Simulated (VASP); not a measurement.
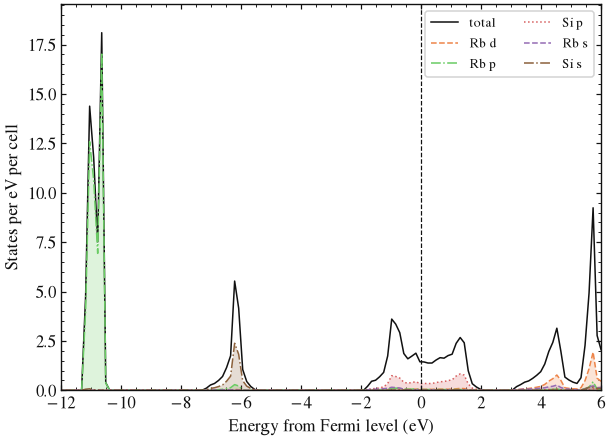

Density of states of CsCl-type RbSi, space group Pm-3m, 2 atoms in the cell (cubic a = 4.013 Å). Level of theory: PBE with TS-HI dispersion, VASP PAW PBE potentials, release 64 (Rb_sv_GW, Si_GW), no spin polarisation, no spin-orbit coupling, 7×7×7 k mesh in the self-consistent step, 550 eV cutoff, tetrahedron occupations; code VASP. Energies are counted from the Fermi level. The partial curves are projected inside the PAW spheres; the rest of the total lies in parts that aren't drawn and between the spheres.

It is a metal. The density of states at the Fermi level is about 1.5 per eV and cell (mean within 0.25 eV), or 0.77 per atom. The tallest peak in the window is at −10.6 eV; by projected weight it is Rb p almost alone (inside the spheres).

The density of states comes from the program's own step for it, whose mesh and broadening can differ from those of the self-consistent step. The cell was built by a generator and needn't be a form met in nature.

The VASP run behind this (2 atoms in its input) took 1.9 min (wall time) on one MPI rank of Intel Xeon Platinum 8375C (Ice Lake). The host was shared with other jobs.
